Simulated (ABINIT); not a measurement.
# Ga (P6/mmm) in ABINIT: notebook

Aim: see how the results for Ga move with the level of theory and the settings. Levels: PBE, LDA. Tasks: single point.

All numbers are computed with ABINIT 10.8.3 (patched build); they aren't measurements. Logs are shortened: lines on timing, memory, paths and dates and some standing lists are left out, and cuts for length are marked. The log counts tension as positive stress, the text compression.

## 1. The crystal as given

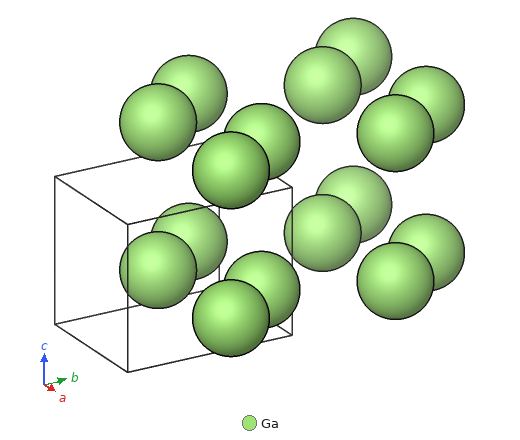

The structure, seen slightly off an axis (gallium green).

The cell was built by a generator and needn't be a form met in nature.

## 2. Single point, PBE

File run.abi:

```
# Pseudopotentials
pp_dirpath "./"
pseudos "31_Ga_13_1.9_2.4_pbe_n_v1.0.psp8"

# Structure
acell 8.4082796997 8.408294156 5.2254706798
rprim
     1.0000000000     0.0000000000     0.0000000000
    -0.5000002641     0.8660252513     0.0000000000
     0.0000000000     0.0000000000     1.0000000000
ntypat 1
znucl 31
natom 2
typat 1 1
xcart
    -0.0000255807     2.5689195112     1.3826000000
     2.2247555807     1.2844404888     1.3826000000 Angstrom

# Plane-wave basis
ecut 35.0

# k points
kptopt 1
ngkpt 7 7 10
nshiftk 1
shiftk 0.0 0.0 0.0

# Exchange and correlation
ixc 11

# Bands and occupations
nband 17
occopt 3
tsmear 0.05 eV

# SCF cycle
nstep 100
tolvrs 1.0e-10

# Output
iomode 3
prtwf 0
prtden 0
prteig 0
prtebands 0
enunit 1
```

Potentials or basis: SPMS NC PBE v1.0.

Launch:

```sh
$ abinit run.abi > log 2>&1
```

run.abo:

```text
.Version 10.8.3 of ABINIT
 Symmetries : space group Cm m m (# 65); Bravais oC (1-face-center ortho.)
================================================================================
 Values of the parameters that define the memory need of the present run
     intxc =       0    ionmov =       0      iscf =       7    lmnmax =       6
     lnmax =       6     mgfft =      48  mpssoang =       3    mqgrid =    3001
     natom =       2  nloc_mem =       1    nspden =       1   nspinor =       1
    nsppol =       1      nsym =       8    n1xccc =    2501    ntypat =       1
    occopt =       3   xclevel =       2
       mpw =        3188          nfft =       69120          nkpt =          96
================================================================================
================================================================================

--------------------------------------------------------------------------------
------------- Echo of variables that govern the present computation ------------
--------------------------------------------------------------------------------
 -outvars: echo values of preprocessed input variables --------
            acell      8.4082869278E+00  8.4082869278E+00  5.2254706798E+00 Bohr
              amu      6.97230000E+01
             ecut      3.50000000E+01 Hartree
           enunit           1
                       outvar_i_n : Printing only first  50 k-points.
              ixc          11
                       outvar_i_n : Printing only first  50 k-points.
         kptrlatt        7    0    0      0    7    0      0    0   10
          kptrlen      5.22547068E+01
            natom           2
            nband          17
            ngfft          48      48      30
             nkpt          96
            nstep         100
             nsym           8
           ntypat           1
                       prtocc : prtvol=0, do not print more k-points.
           occopt           3
           prtden           0
        prtebands           0
           prteig           0
            prtwf           0
            rprim      1.0000000000E+00  1.4889468191E-06  0.0000000000E+00
                      -5.0000155357E-01  8.6602450683E-01  0.0000000000E+00
                       0.0000000000E+00  0.0000000000E+00  1.0000000000E+00
          spgroup          65
           tolvrs      1.00000000E-10
           tsmear      1.83746611E-03 Hartree
            typat      1  1
                       outvars : Printing only first  50 k-points.
           xangst     -2.6855718322E-05  2.5689173028E+00  1.3826000000E+00
                       2.2247568557E+00  1.2844426972E+00  1.3826000000E+00
            xcart     -5.0749952544E-05  4.8545501424E+00  2.6127353417E+00
                       4.2041811540E+00  2.4272449221E+00  2.6127353417E+00
             xred      3.3333000024E-01  6.6667000046E-01  5.0000000034E-01
                       6.6667000047E-01  3.3333000024E-01  5.0000000034E-01
            znucl       31.00000

================================================================================

 chkinp: Checking input parameters for consistency.

================================================================================
== DATASET  1 ==================================================================

--- !DatasetInfo
iteration_state: {dtset: 1, }
dimensions: {natom: 2, nkpt: 96, mband: 17, nsppol: 1, nspinor: 1, nspden: 1, mpw: 3188, }
cutoff_energies: {ecut:  35.0, pawecutdg:  -1.0, }
electrons: {nelect:   2.60000000E+01, charge:   0.00000000E+00, occopt:   3.00000000E+00, tsmear:   1.83746611E-03, }
meta: {optdriver: 0, ionmov: 0, optcell: 0, iscf: 7, paral_kgb: 0, }
...

 Exchange-correlation functional for the present dataset will be:
  GGA: Perdew-Burke-Ernzerhof functional - ixc=11
  J.P.Perdew, K.Burke, M.Ernzerhof, PRL 77, 3865 (1996)

 Real(R)+Recip(G) space primitive vectors, cartesian coordinates (Bohr,Bohr^-1):
 R(1)=  8.4082869  0.0000125  0.0000000  G(1)=  0.1189302  0.0686647  0.0000000
 R(2)= -4.2041565  7.2817825  0.0000000  G(2)= -0.0000002  0.1373289  0.0000000
 R(3)=  0.0000000  0.0000000  5.2254707  G(3)=  0.0000000  0.0000000  0.1913703
 Unit cell volume ucvol=  3.1994182E+02 bohr^3
 Angles (23,13,12)=  9.00000000E+01  9.00000000E+01  1.20000017E+02 degrees

 getcut: wavevector=  0.0000  0.0000  0.0000  ngfft=  48  48  30
         ecut(hartree)=     35.000   => boxcut(ratio)=   2.14355

--- Pseudopotential description ------------------------------------------------
- pspini: atom type   1  psp file is ./31_Ga_13_1.9_2.4_pbe_n_v1.0.psp8
    8   11    2    4       600   0.00000      pspcod,pspxc,lmax,lloc,mmax,r2well
    5.99000000000000    5.00000000000000    0.00000000000000   rchrg,fchrg,qchrg
     nproj     2     2     2
     extension_switch     1

   1.65722725E+03                                ecore*ucvol(ha*bohr**3)
--------------------------------------------------------------------------------

================================================================================

--- !BeginCycle
iteration_state: {dtset: 1, }
solver: {iscf: 7, nstep: 100, nline: 4, wfoptalg: 0, }
tolerances: {tolvrs: 1.00E-10, }
...

     iter   Etot(hartree)      deltaE(h)  residm     vres2
 ETOT  1  -146.00644378331    -1.460E+02 5.773E-01 3.413E+02
 ETOT  2  -147.57968871233    -1.573E+00 3.590E-02 3.717E+02
 ETOT  3  -147.64748444877    -6.780E-02 5.467E-02 6.528E+01
 ETOT  4  -147.65554184931    -8.057E-03 3.972E-03 2.224E+01
 ETOT  5  -147.65947454054    -3.933E-03 2.665E-03 7.017E-01
 ETOT  6  -147.65957437228    -9.983E-05 9.508E-04 1.193E-01
 ETOT  7  -147.65958943008    -1.506E-05 2.616E-04 3.194E-02
 ETOT  8  -147.65959492777    -5.498E-06 2.975E-04 4.755E-04
 ETOT  9  -147.65959500842    -8.065E-08 2.556E-04 1.072E-05
 ETOT 10  -147.65959501030    -1.877E-09 2.442E-04 4.226E-09
 ETOT 11  -147.65959501030     1.421E-13 4.141E-04 3.265E-10
 ETOT 12  -147.65959501030    -7.390E-13 3.270E-04 1.051E-11

 At SCF step   12       vres2   =  1.05E-11 < tolvrs=  1.00E-10 =>converged.

 Cartesian components of stress tensor (hartree/bohr^3)
  sigma(1 1)= -2.42391833E-05  sigma(3 2)=  0.00000000E+00
  sigma(2 2)= -2.42751800E-05  sigma(3 1)=  0.00000000E+00
  sigma(3 3)=  2.33034560E-05  sigma(2 1)= -3.11737641E-08

--- !ResultsGS
iteration_state: {dtset: 1, }
comment   : Summary of ground state results
lattice_vectors:
- [  8.4082869,   0.0000125,   0.0000000, ]
- [ -4.2041565,   7.2817825,   0.0000000, ]
- [  0.0000000,   0.0000000,   5.2254707, ]
lattice_lengths: [   8.40829,    8.40829,    5.22547, ]
lattice_angles: [ 90.000,  90.000, 120.000, ] # degrees, (23, 13, 12)
lattice_volume:   3.1994182E+02
convergence: {deltae: -7.390E-13, res2:  1.051E-11, residm:  3.270E-04, diffor: null, }
etotal    :  -1.47659595E+02
entropy   :   0.00000000E+00
fermie    :   9.19721460E-02
cartesian_stress_tensor: # hartree/bohr^3
- [ -2.42391833E-05,  -3.11737641E-08,   0.00000000E+00, ]
- [ -3.11737641E-08,  -2.42751800E-05,   0.00000000E+00, ]
- [  0.00000000E+00,   0.00000000E+00,   2.33034560E-05, ]
pressure_GPa:   2.4724E-01
xred      :
- [  3.3333E-01,   6.6667E-01,   5.0000E-01, Ga]
- [  6.6667E-01,   3.3333E-01,   5.0000E-01, Ga]
cartesian_forces: # hartree/bohr
- [  4.60200654E-06,  -2.65695964E-06,   2.83058558E-31, ]
- [ -4.60200654E-06,   2.65695964E-06,  -2.83058558E-31, ]
force_length_stats: {min:   5.31393439E-06, max:   5.31393439E-06, mean:   5.31393439E-06, }
...

 Integrated electronic density in atomic spheres:
 ------------------------------------------------
 Atom  Sphere_radius  Integrated_density
    1        2.00000         10.80975817
    2        2.00000         10.80975817
================================================================================

 ----iterations are completed or convergence reached----

 Mean square residual over all n,k,spin=   51.685E-08; max=  32.702E-05
 reduced coordinates (array xred) for    2 atoms
       0.333330000241      0.666670000461      0.500000000341
       0.666670000467      0.333330000235      0.500000000341
 rms dE/dt=  3.1594E-05; max dE/dt=  3.8695E-05; dE/dt below (all hartree)
    1      -0.000038694958      0.000038694958     -0.000000000000
    2       0.000038694958     -0.000038694958      0.000000000000

 cartesian coordinates (angstrom) at end:
    1     -0.00002685571832     2.56891730280018     1.38260000000000
    2      2.22475685571832     1.28444269719982     1.38260000000000

 cartesian forces (hartree/bohr) at end:
    1      0.00000460200654    -0.00000265695964     0.00000000000000
    2     -0.00000460200654     0.00000265695964    -0.00000000000000
 frms,max,avg= 3.0680014E-06 4.6020065E-06   0.000E+00  0.000E+00  0.000E+00 h/b

 cartesian forces (eV/Angstrom) at end:
    1      0.00023664469074    -0.00013662635799     0.00000000000000
    2     -0.00023664469074     0.00013662635799    -0.00000000000000
 frms,max,avg= 1.5776298E-04 2.3664469E-04   0.000E+00  0.000E+00  0.000E+00 e/A
 length scales=  8.408286927831  8.408286927831  5.225470679800 bohr
              =  4.449473821923  4.449473821923  2.765199998116 angstroms
 Fermi (or HOMO) energy (eV) =   2.50269   Average Vxc (eV)=  -9.68023
 Eigenvalues (   eV  ) for nkpt=  96  k points:
 kpt#   1, nband= 17, wtk=  0.00204, kpt=  0.0000  0.0000  0.0000 (reduced coord)
 -12.62514  -12.40522  -12.39433  -12.39431  -12.26704  -12.26702  -12.24233  -12.24231
 -12.12103  -12.12101   -7.50772    1.02361    1.95379    1.95405    5.70184    5.70217
   8.66285
 prteigrs : prtvol=0 or 1, do not print more k-points.

--- !EnergyTerms
iteration_state     : {dtset: 1, }
comment             : Components of total free energy in Hartree
kinetic             :  1.14022949022538E+02
hartree             :  4.60185056340586E+01
xc                  : -3.93240265518145E+01
Ewald energy        : -8.40118255372004E+01
psp_core            :  5.17977681854377E+00
local_psp           : -1.10901192001194E+02
non_local_psp       : -7.86435553952983E+01
internal            : -1.47659368010367E+02
'-kT*entropy'       : -2.26999929015910E-04
total_energy        : -1.47659595010296E+02
total_energy_eV     : -4.01802227275029E+03
band_energy         : -9.42412256855899E+00
...

 Cartesian components of stress tensor (hartree/bohr^3)
  sigma(1 1)= -2.42391833E-05  sigma(3 2)=  0.00000000E+00
  sigma(2 2)= -2.42751800E-05  sigma(3 1)=  0.00000000E+00
  sigma(3 3)=  2.33034560E-05  sigma(2 1)= -3.11737641E-08

-Cartesian components of stress tensor (GPa)         [Pressure=  2.4724E-01 GPa]
- sigma(1 1)= -7.13141395E-01  sigma(3 2)=  0.00000000E+00
- sigma(2 2)= -7.14200453E-01  sigma(3 1)=  0.00000000E+00
- sigma(3 3)=  6.85611347E-01  sigma(2 1)= -9.17163806E-04

== END DATASET(S) ==============================================================
================================================================================

 -outvars: echo values of variables after computation  --------
            acell      8.4082869278E+00  8.4082869278E+00  5.2254706798E+00 Bohr
           etotal     -1.4765959501E+02
            fcart      4.6020065353E-06 -2.6569596402E-06  2.8305855834E-31
                      -4.6020065353E-06  2.6569596402E-06 -2.8305855834E-31
            rprim      1.0000000000E+00  1.4889468191E-06  0.0000000000E+00
                      -5.0000155357E-01  8.6602450683E-01  0.0000000000E+00
                       0.0000000000E+00  0.0000000000E+00  1.0000000000E+00
           strten     -2.4239183347E-05 -2.4275179982E-05  2.3303456043E-05
                       0.0000000000E+00  0.0000000000E+00 -3.1173764140E-08
           xangst     -2.6855718322E-05  2.5689173028E+00  1.3826000000E+00
                       2.2247568557E+00  1.2844426972E+00  1.3826000000E+00
             xred      3.3333000024E-01  6.6667000046E-01  5.0000000034E-01
                       6.6667000047E-01  3.3333000024E-01  5.0000000034E-01
 Calculation completed.
```

Wall time 2.3 min (1 thread of Arm Neoverse V2, shared host); peak memory 0.15 GiB.

What came out:

```yaml
Free_energy: -4018.0223 eV
Pressure: 0.2 GPa
Band_gap_on_the_k_mesh: none (metal or under the smearing width)
Valence_electrons_inside_the_program's_atomic_spheres: Ga 10.81 (radii [1.0584] Å)
```

(Continued in part 2 of 2.)
